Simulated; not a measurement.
# Sr2MgReO6: geometry relaxation (part 1 of 2)

The run: geometry relaxation of Sr2MgReO6 (Fm-3m, 10 atoms in the cell). Method and program: DFT with PBE, PAW plane waves, spin-polarised.

The structure is a generated one, with these elements put on the sites of a known structure type; it need not be a known phase. Figures and captions count atoms from 1; the log counts them from 0 in places.

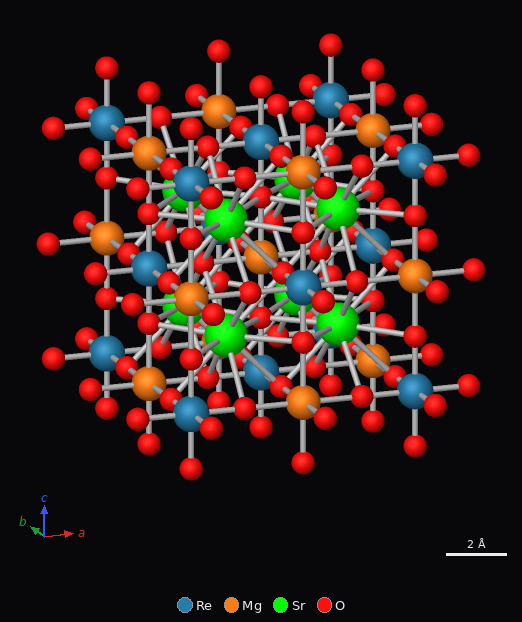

The input geometry (ball-and-stick view of the cell 4 times as large as that of the calculation, set on its symmetry axes, seen slightly off an axis; bonded neighbours outside the cell are drawn too).

## Input
```yaml
crystal:
  lattice:
    - [0.0, 4.01214515, 4.01214515]
    - [4.01214515, 0.0, 4.01214515]
    - [4.01214515, 4.01214515, 0.0]
  atoms:
    - { symbol: Re, position: [0.0, 0.0, 0.0], spin: -0.39 }
    - { symbol: Mg, position: [0.5, 0.5, 0.5] }
    - { symbol: Sr, position: [0.25, 0.25, 0.25] }
    - { symbol: Sr, position: [0.75, 0.75, 0.75] }
    - { symbol: O, position: [0.761705387, 0.238294613, 0.238294613] }
    - { symbol: O, position: [0.238294613, 0.761705387, 0.761705387] }
    - { symbol: O, position: [0.238294613, 0.761705387, 0.238294613] }
    - { symbol: O, position: [0.761705387, 0.238294613, 0.761705387] }
    - { symbol: O, position: [0.238294613, 0.238294613, 0.761705387] }
    - { symbol: O, position: [0.761705387, 0.761705387, 0.238294613] }
kpoints:
  mp_grid: { grid: [5, 5, 5], shift: [0, 0, 0] }
magnetization:
  spin_polarized: true
scf:
  occupations: { method: fermi_dirac }
  lower_state_search: "off"
hamiltonian:
  pseudopotentials: { kind: paw }
  xc: pbe
basis:
  ecutwfc: 420
  fft_grid_basis: typed
relax:
  max_steps: 40
  f_tol: 0.03
output:
  forces: true
  stress: true
  eigenvalues: true
  bader: true
  populations: true
  elf: true
  write_potential: true
  volumetric_format: npy
  dos:
    e_range: [-12, 8]
    de: 0.05
    projected: { site_lists: { Mg: [Mg], O: [O], Re: [Re], Sr: [Sr] } }
  write_density: true
checkpoint:
  read: saved_state
```

Hardware: 2 threads of Arm Neoverse V1, 24 GiB of memory available, shared host.

Command:
```bash
dft run input.yaml --threads 2 --pin off --max-ram 4096MiB --backend cpu --events-out ev --progress --plain --runs-dir out
```

## What the program printed
```
Warning: output.stress: scf.convergence.dr2_threshold = 1e-7 eV (the SCF's general default) is looser than the 1e-9 eV advised for a printed stress (1e-10 eV for each atom of the cell: 10). What an SCF threshold leaves in a stress goes as its square root, and in the free energy as the threshold itself, and one threshold admits the most on a small cell: of the crystals measured, under no hybrid functional and no lock of the moments, on runs that ended without the residual-converged pass, on stresses that held no estimate of that error, the worst erred by over 100 MPa in a component at 1e-7 eV an atom and by under 5 at 1e-10. Every solve of this run answers to scf.convergence.dr2_threshold, and the tensor of one is reported: a single SCF on the reported geometry and on this run's grids (its basis.xc_grid and basis.ecutrho_ratio typed), with scf.convergence.dr2_threshold at 1e-9 eV or tighter, prints it and tightens no other solve. Else set scf.convergence.dr2_threshold to 1e-9 eV or tighter. The threshold is an SCF's pass mark: one that does not reach it within its budget of iterations ends unconverged, or closes short of it on a stop that the run arms, and scf.convergence.dr2_threshold's page says what that costs each kind of run
Warning: checkpoint.read: basis.xc_grid differs: saved 1, current 2 (points along each axis for each point of the dense box; where the key is left out runs that use forces, runs that use the stress, dielectric runs by a finite field, finite-displacement phonons, runs of phonons.displacement_patterns under a GGA or a meta-GGA, phonons by method: dfpt, dielectric runs by the response, runs on support functions, runs on PAW files under a meta-GGA or a hybrid on one, runs at kind: all_electron or under a hybrid on a GGA, runs under a text's formulas of a gradient, and runs on PAW files that evaluate rPW86 or Becke's exchange or LYP's correlation can take a finer level, which can go by the root key accuracy; a number is taken as typed: the saved number, typed, holds this deck to the state's level, where the deck is accepted there); the SCF iterates at this deck's level from the saved density; a trajectory continued from that state goes on on another energy surface; basis.xc_grid: 1, typed and accepted, keeps it on the saved one
Engine: dft, aarch64-unknown-linux-gnu
Pseudopotentials: kind: paw
Pseudopotential: Re, paw, valence charge 15, recommended cutoff 420 eV (normal), Re.paw
Pseudopotential: Mg, paw, valence charge 10, recommended cutoff 420 eV (normal), Mg.paw
Pseudopotential: Sr, paw, valence charge 10, recommended cutoff 420 eV (normal), Sr.paw
Pseudopotential: O, paw, valence charge 6, recommended cutoff 420 eV (normal), O.paw
Functional definition: PBE
  parameter kappa = 0.804
  parameter beta = 0.06672455060314922
  exchange = pbe_x(kappa = kappa, mu = beta*pi^2/3)
  correlation = pbe_c(beta = beta)
Crystal: 10 atoms, lattice volume = 129.169 Å³
Basis set: ecut = 420 eV, 2565 PW (Γ), exchange–correlation on 80×80×80 points (8 copies of the dense FFT grid, shifted against one another)
Bands: 51, of which v1, the nominal top of the filled ones, is band 41 counted from 1 (40 counted from 0)
Symmetry: 48 space group operations
Space group: Fm-3m (ITA 225), of the structure as read, at distance tolerance 5.1e-5 Å
Magnetic group: BNS 225.116 (UNI 1618), of the structure as read, at distance tolerance 5.1e-5 Å
k-points: 10 of 125
Non-local potential: Re, projectors of the file, l = 0: 3, l = 1: 2, l = 2: 2, l = 3: 1
Non-local potential: Mg, projectors of the file, l = 0: 3, l = 1: 2, l = 2: 1
Non-local potential: Sr, projectors of the file, l = 0: 3, l = 1: 2, l = 2: 2
Non-local potential: O, projectors of the file, l = 0: 2, l = 1: 2, l = 2: 1
PAW form: soft (Blöchl's): semilocal exchange-correlation on the pseudo side does not see the compensation charge
PAW one-centre angular grid: Re, 590 points (default); XC on 64 Gauss nodes
PAW one-centre angular grid: Mg, 110 points (default); XC on 64 Gauss nodes
PAW one-centre angular grid: Sr, 110 points (default); XC on 64 Gauss nodes
PAW one-centre angular grid: O, 110 points (default); XC on 64 Gauss nodes
Initial density: read from a saved state, or passed on in memory by an earlier SCF of this step, an earlier step, the calling program or the single point that the run made first
Starting moments: Σ|m| = 0.39 μB on 1 of 10 sites; this step starts from the density that it was given
Initial wavefunctions: pseudopotential atomic-orbital guess
Functional: x = pbe(κ = 0.804, μ = 0.2195149727645171), c = pbe(β = 0.06672455060314922)
iter 1 solved again at ethr=6.65e-6 eV; its pass at ethr=3.10e-3 eV (dr2=5.39e-3 eV) is discarded
SCF iter   1: F=—  HF=-23294.722012 eV  |F-HF|=—  |Δ(HF+E_count)|=         —  Δρ=2.80e-3 (↑2.80e-3 ↓2.79e-3)  dr2=2.79e-3  dr2_m=4.76e-4  M=-0.744 μB ∫|m|=0.769 μB  β_m=1.00  ethr=6.65e-6  ⟨swp⟩=3.5  Hψ=7142  notcnv=0
preconditioner: auto → Kerker (q_TF=auto, 2.524 Å⁻¹)  [metal: Δε(μ)=0.026 eV  Ē_g=13.949 eV  σ=0.100 eV  W_gap=0.06  n_scr=26 (ndim 8)  ℏωp=25.5 eV  f_vac=0.002  D(μ)=3.93/eV (n_scr^D=26)]
spin=Collinear: Kerker preconditioning applied to the charge; magnetization (m = ρ↑ − ρ↓) channel mixes plain (no charge-response kernel on spin).
SCF iter   2: F=—  HF=-23294.745701 eV  |F-HF|=—  |Δ(HF+E_count)|=   2.37e-2  Δρ=1.96e-3 (↑1.93e-3 ↓1.96e-3)  dr2=1.31e-3  dr2_m=1.83e-5  M=-0.751 μB ∫|m|=0.777 μB  β_m=1.00  ethr=3.44e-6  ⟨swp⟩=2.0  Hψ=1555  notcnv=0
SCF iter   3: F=—  HF=-23294.764474 eV  |F-HF|=—  |Δ(HF+E_count)|=   1.88e-2  Δρ=3.33e-4 (↑3.19e-4 ↓3.33e-4)  dr2=6.54e-5  dr2_m=9.15e-6  M=-0.757 μB ∫|m|=0.784 μB  β_m=1.00  ethr=1.62e-6  ⟨swp⟩=2.0  Hψ=1830  notcnv=0  defer=2
SCF iter   4: F=—  HF=-23294.765052 eV  |F-HF|=—  |Δ(HF+E_count)|=   5.78e-4  Δρ=8.18e-5 (↑8.18e-5 ↓7.92e-5)  dr2=4.08e-6  dr2_m=5.93e-6  M=-0.761 μB ∫|m|=0.789 μB  β_m=1.00  ethr=8.08e-8  ⟨swp⟩=2.0  Hψ=1839  notcnv=0  defer=2
SCF iter   5: F=—  HF=-23294.765064 eV  |F-HF|=—  |Δ(HF+E_count)|=   1.22e-5  Δρ=6.37e-5 (↑6.37e-5 ↓5.83e-5)  dr2=3.08e-6  dr2_m=3.42e-6  M=-0.765 μB ∫|m|=0.792 μB  β_m=1.00  ethr=5.04e-9  ⟨swp⟩=2.0  Hψ=1781  notcnv=0  defer=2
SCF iter   6: F=—  HF=-23294.765072 eV  |F-HF|=—  |Δ(HF+E_count)|=   7.53e-6  Δρ=4.82e-5 (↑3.84e-5 ↓4.82e-5)  dr2=1.10e-6  dr2_m=1.91e-6  M=-0.768 μB ∫|m|=0.795 μB  β_m=1.00  ethr=3.80e-9  ⟨swp⟩=2.0  Hψ=1726  notcnv=0  defer=2
SCF iter   7: F=—  HF=-23294.765076 eV  |F-HF|=—  |Δ(HF+E_count)|=   4.30e-6  Δρ=3.44e-5 (↑3.44e-5 ↓3.26e-5)  dr2=4.16e-7  dr2_m=1.19e-6  M=-0.770 μB ∫|m|=0.798 μB  β_m=0.30  ethr=1.36e-9  ⟨swp⟩=2.0  Hψ=1858  notcnv=0  defer=2
Mixer restart at iter 7: flushing history
spin-set hold released at iteration 7 (site moments contracting): the magnetisation degrees of freedom join the quasi-Newton model from the next iteration; the mixer history was flushed
SCF iter   8: F=—  HF=-23294.765079 eV  |F-HF|=—  |Δ(HF+E_count)|=   2.51e-6  Δρ=3.34e-5 (↑3.34e-5 ↓3.27e-5)  dr2=2.36e-7  dr2_m=1.23e-6  M=-0.770 μB ∫|m|=0.798 μB  β_m=0.65  ethr=5.14e-10  ⟨swp⟩=2.0  Hψ=1302  notcnv=0  defer=2
SCF iter   9: F=—  HF=-23294.765084 eV  |F-HF|=—  |Δ(HF+E_count)|=   4.99e-6  Δρ=2.71e-5 (↑2.71e-5 ↓2.39e-5)  dr2=1.36e-7  dr2_m=7.53e-7  M=-0.774 μB ∫|m|=0.802 μB  β_m=0.82  ethr=2.92e-10  ⟨swp⟩=2.5  Hψ=1938  notcnv=0  defer=2
SCF iter  10: F=—  HF=-23294.765085 eV  |F-HF|=—  |Δ(HF+E_count)|=   9.84e-7  Δρ=1.66e-5 (↑1.41e-5 ↓1.66e-5)  dr2=8.18e-8  dr2_m=2.56e-7  M=-0.775 μB ∫|m|=0.803 μB  β_m=0.91  ethr=1.23e-10  ⟨swp⟩=12.1  Hψ=7413  notcnv=0
iter 11 did not close the SCF: its close was put off for a magnetic moment that had not settled (scf_convergence_deferred on its scf_iter line)
SCF iter  11: F=-23294.765085 eV  HF=-23294.765085 eV  |F-HF|=2.58e-10  |Δ(HF+E_count)|=   5.96e-7  Δρ=1.80e-6 (↑1.80e-6 ↓1.20e-6)  dr2=2.62e-9  dr2_m=2.31e-9  M=-0.777 μB ∫|m|=0.806 μB  β_m=0.96  ethr=1.01e-10  ⟨swp⟩=10.8  Hψ=7410  notcnv=0
SCF iter  12: F=-23294.765085 eV  HF=-23294.765085 eV  |F-HF|=6.88e-10  |Δ(HF+E_count)|=   5.10e-9  Δρ=4.98e-7 (↑4.30e-7 ↓4.98e-7)  dr2=1.22e-9  dr2_m=1.60e-10  M=-0.778 μB ∫|m|=0.806 μB  ethr=3.23e-12  ⟨swp⟩=5.8  Hψ=5735  notcnv=0
SCF 1 converged in 12 iterations: F = -23294.765085 eV  dr2 = 1.22e-9
  greatest PAW one-centre occupation: 1.000 electrons in one spin orbital (limit 2), on the Mg atom at site 1 (counted from 0), in its partial waves of l = 0
relax step   1: F+E_penalty+E_count = -23294.76508538 eV  Δ(F+E_penalty+E_count) = +0.000e0 eV  max|allowed force component| = 7.218e-1 eV/Å  Δτ_max = 0.0000 Å  (12 SCF iters, accepted)
Initial density: handed on by an earlier stage of this run
Initial wavefunctions: those handed on with the density
iter 1 solved again at ethr=5.17e-6 eV; its pass at ethr=3.10e-3 eV (dr2=4.19e-3 eV) is discarded
SCF iter   1: F=—  HF=-23294.805923 eV  |F-HF|=—  |Δ(HF+E_count)|=         —  Δρ=1.20e-3 (↑1.13e-3 ↓1.20e-3)  dr2=4.23e-3  dr2_m=2.48e-5  M=-0.781 μB ∫|m|=0.810 μB  β_m=0.30  ethr=5.17e-6  ⟨swp⟩=2.0  Hψ=2965  notcnv=0  defer=36
preconditioner: auto → Kerker (q_TF=auto, 2.524 Å⁻¹)  [metal: Δε(μ)=0.021 eV  Ē_g=13.858 eV  σ=0.100 eV  W_gap=0.05  n_scr=26 (ndim 8)  ℏωp=25.5 eV  f_vac=0.001  D(μ)=3.86/eV (n_scr^D=26)]
spin=Collinear: Kerker preconditioning applied to the charge; magnetization (m = ρ↑ − ρ↓) channel mixes plain (no charge-response kernel on spin).
SCF iter   2: F=—  HF=-23294.805170 eV  |F-HF|=—  |Δ(HF+E_count)|=   7.53e-4  Δρ=6.17e-4 (↑5.83e-4 ↓6.17e-4)  dr2=1.02e-3  dr2_m=2.35e-5  M=-0.784 μB ∫|m|=0.813 μB  β_m=0.42  ethr=5.17e-6  ⟨swp⟩=2.0  Hψ=1184  notcnv=0  defer=36
SCF iter   3: F=—  HF=-23294.805078 eV  |F-HF|=—  |Δ(HF+E_count)|=   9.20e-5  Δρ=2.59e-4 (↑2.58e-4 ↓2.59e-4)  dr2=2.08e-4  dr2_m=1.52e-5  M=-0.788 μB ∫|m|=0.817 μB  β_m=0.69  ethr=1.25e-6  ⟨swp⟩=2.0  Hψ=1355  notcnv=0  defer=36
iter 4 did not close the SCF: its close was put off for a magnetic moment that had not settled (scf_convergence_deferred on its scf_iter line)
SCF iter   4: F=-23294.805085 eV  HF=-23294.805090 eV  |F-HF|=5.69e-6  |Δ(HF+E_count)|=   1.22e-5  Δρ=7.66e-5 (↑6.80e-5 ↓7.66e-5)  dr2=1.37e-5  dr2_m=4.76e-6  M=-0.793 μB ∫|m|=0.823 μB  β_m=0.84  ethr=4.02e-8  ⟨swp⟩=16.3  Hψ=9619  notcnv=0
iter 5 did not close the SCF: its close was put off for a magnetic moment that had not settled (scf_convergence_deferred on its scf_iter line)
SCF iter   5: F=-23294.805093 eV  HF=-23294.805094 eV  |F-HF|=4.79e-7  |Δ(HF+E_count)|=   3.47e-6  Δρ=4.17e-5 (↑4.17e-5 ↓3.59e-5)  dr2=2.26e-6  dr2_m=1.37e-6  M=-0.797 μB ∫|m|=0.828 μB  β_m=0.92  ethr=1.69e-8  ⟨swp⟩=9.9  Hψ=8437  notcnv=0
iter 6 did not close the SCF: its close was put off for a magnetic moment that had not settled (scf_convergence_deferred on its scf_iter line)
SCF iter   6: F=-23294.805096 eV  HF=-23294.805096 eV  |F-HF|=9.64e-8  |Δ(HF+E_count)|=   2.17e-6  Δρ=1.26e-5 (↑1.26e-5 ↓1.16e-5)  dr2=8.72e-8  dr2_m=1.43e-7  M=-0.801 μB ∫|m|=0.831 μB  β_m=0.96  ethr=2.79e-9  ⟨swp⟩=9.2  Hψ=7984  notcnv=0
SCF iter   7: F=-23294.805096 eV  HF=-23294.805096 eV  |F-HF|=1.21e-8  |Δ(HF+E_count)|=   3.34e-7  Δρ=3.51e-6 (↑3.15e-6 ↓3.51e-6)  dr2=3.30e-8  dr2_m=9.39e-9  M=-0.802 μB ∫|m|=0.833 μB  ethr=1.08e-10  ⟨swp⟩=7.0  Hψ=6908  notcnv=0
SCF 2 converged in 7 iterations: F = -23294.805096 eV  dr2 = 3.30e-8
relax step   2: F+E_penalty+E_count = -23294.80509623 eV  Δ(F+E_penalty+E_count) = -4.001e-2 eV  max|allowed force component| = 9.451e-2 eV/Å  Δτ_max = 0.0164 Å  (7 SCF iters, dr2 threshold 3.26e-5 eV, accepted)
SCF iter   1: F=—  HF=-23294.805840 eV  |F-HF|=—  |Δ(HF+E_count)|=         —  Δρ=1.86e-4 (↑1.73e-4 ↓1.86e-4)  dr2=9.90e-5  dr2_m=6.37e-7  M=-0.802 μB ∫|m|=0.833 μB  β_m=0.30  ethr=1.21e-6  ⟨swp⟩=2.0  Hψ=1976  notcnv=0
preconditioner: auto → Kerker (q_TF=auto, 2.524 Å⁻¹)  [metal: Δε(μ)=0.040 eV  Ē_g=13.857 eV  σ=0.100 eV  W_gap=0.10  n_scr=26 (ndim 8)  ℏωp=25.5 eV  f_vac=0.001  D(μ)=3.82/eV (n_scr^D=26)]
spin=Collinear: Kerker preconditioning applied to the charge; magnetization (m = ρ↑ − ρ↓) channel mixes plain (no charge-response kernel on spin).
SCF iter   2: F=—  HF=-23294.805821 eV  |F-HF|=—  |Δ(HF+E_count)|=   1.83e-5  Δρ=9.45e-5 (↑8.72e-5 ↓9.45e-5)  dr2=2.14e-5  dr2_m=5.94e-7  M=-0.803 μB ∫|m|=0.834 μB  β_m=0.41  ethr=1.22e-7  ⟨swp⟩=2.1  Hψ=1706  notcnv=0
SCF iter   3: F=—  HF=-23294.805820 eV  |F-HF|=—  |Δ(HF+E_count)|=   1.79e-6  Δρ=4.08e-5 (↑4.02e-5 ↓4.08e-5)  dr2=4.57e-6  dr2_m=3.78e-7  M=-0.803 μB ∫|m|=0.834 μB  β_m=0.69  ethr=2.64e-8  ⟨swp⟩=2.0  Hψ=1351  notcnv=0
SCF iter   4: F=—  HF=-23294.805820 eV  |F-HF|=—  |Δ(HF+E_count)|=   4.47e-7  Δρ=1.15e-5 (↑9.85e-6 ↓1.15e-5)  dr2=2.31e-7  dr2_m=1.07e-7  M=-0.804 μB ∫|m|=0.835 μB  β_m=0.85  ethr=5.64e-9  ⟨swp⟩=2.0  Hψ=1363  notcnv=0
iter 5 did not close the SCF: its close was put off for a magnetic moment that had not settled (scf_convergence_deferred on its scf_iter line)
SCF iter   5: F=-23294.805820 eV  HF=-23294.805820 eV  |F-HF|=5.25e-9  |Δ(HF+E_count)|=   1.04e-7  Δρ=5.48e-6 (↑5.48e-6 ↓4.27e-6)  dr2=2.46e-8  dr2_m=2.26e-8  M=-0.805 μB ∫|m|=0.836 μB  β_m=0.92  ethr=1.23e-10  ⟨swp⟩=14.0  Hψ=7585  notcnv=0
iter 6 did not close the SCF: its close was put off for a magnetic moment that had not settled (scf_convergence_deferred on its scf_iter line)
SCF iter   6: F=-23294.805820 eV  HF=-23294.805820 eV  |F-HF|=7.53e-10  |Δ(HF+E_count)|=   4.02e-8  Δρ=1.84e-6 (↑1.82e-6 ↓1.84e-6)  dr2=2.74e-9  dr2_m=3.23e-9  M=-0.805 μB ∫|m|=0.837 μB  β_m=0.96  ethr=3.04e-11  ⟨swp⟩=6.0  Hψ=6333  notcnv=0
SCF iter   7: F=-23294.805820 eV  HF=-23294.805820 eV  |F-HF|=1.89e-10  |Δ(HF+E_count)|=   6.29e-9  Δρ=6.28e-7 (↑6.10e-7 ↓6.28e-7)  dr2=6.80e-10  dr2_m=3.47e-10  M=-0.806 μB ∫|m|=0.837 μB  ethr=3.38e-12  ⟨swp⟩=6.0  Hψ=5960  notcnv=0
SCF 3 converged in 7 iterations: F = -23294.805820 eV  dr2 = 6.80e-10
relax step   3: F+E_penalty+E_count = -23294.80582019 eV  Δ(F+E_penalty+E_count) = -7.240e-4 eV  max|allowed force component| = 2.012e-3 eV/Å  Δτ_max = 0.0025 Å  (7 SCF iters, accepted)
```

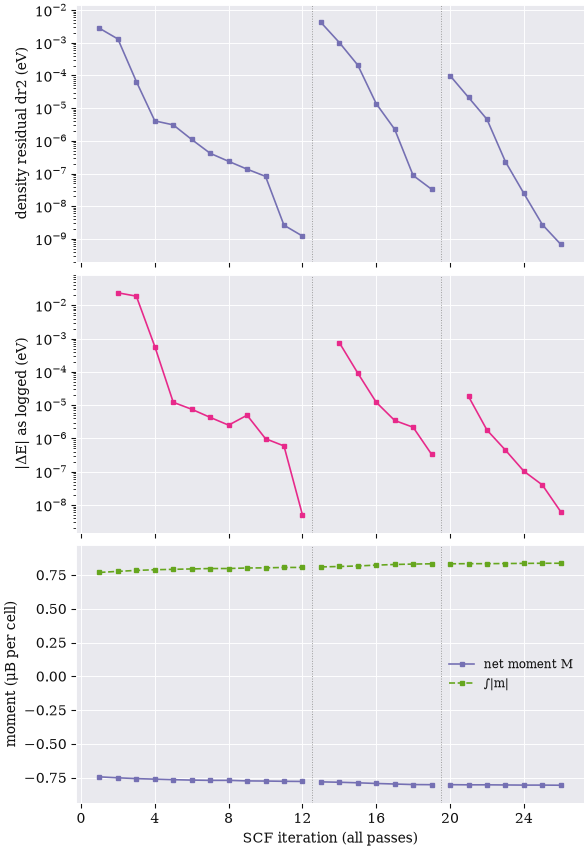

Convergence of the self-consistent field: density residual dr2, size of the energy change and magnetic moment against the SCF iteration. The dotted lines part the SCF passes of the relaxation: geometry steps, rejected trials and re-solves on a re-selected basis. The passes take 12, 7 and 7 iterations. The net moment stays at −0.8 μB per cell.

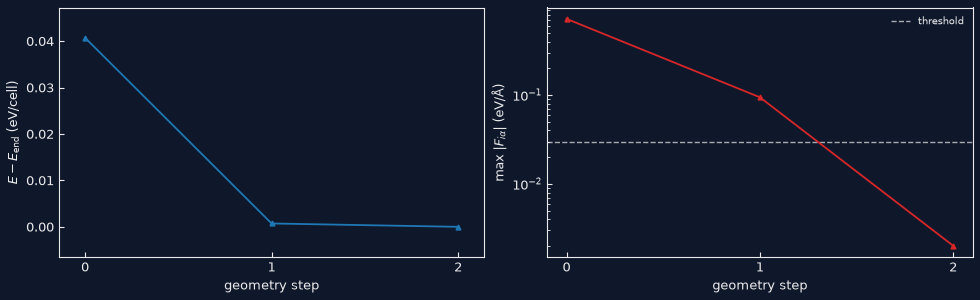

Progress of the relaxation, step by step (the first geometry is step 0 here and step 1 in the log).

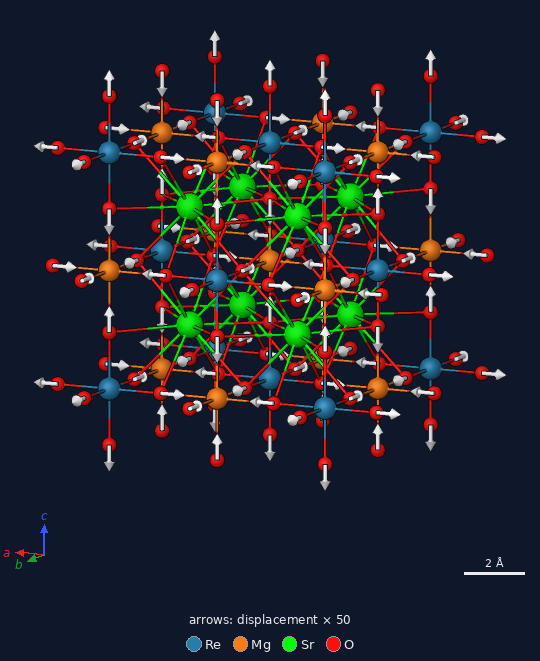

The starting structure with the displacements as white arrows, magnified 50 times (ball-and-stick view of the cell 4 times as large as that of the calculation, set on its symmetry axes, with bonded neighbours outside it, seen at an oblique angle). Over 2 geometry steps the energy falls by 40.7 meV per cell of the calculation. The largest force component goes from 0.72 to 0.002 eV/Å. The largest moves, 0.019 Å, are those of O5, O6, O7, O8, O9 and O10. Sr and Re and Mg stay in place. The lattice vectors keep their values. Distances before and after: Re1–O10 1.912 → 1.931 Å, Mg2–O10 2.100 → 2.081 Å. The space group stays Fm-3m (No. 225). (Atoms are counted from 1 in the order of the input.)

The run behind this (10 atoms in its input) took 58 s on 2 threads of Arm Neoverse V1. The machine was shared, and the program was a development build.
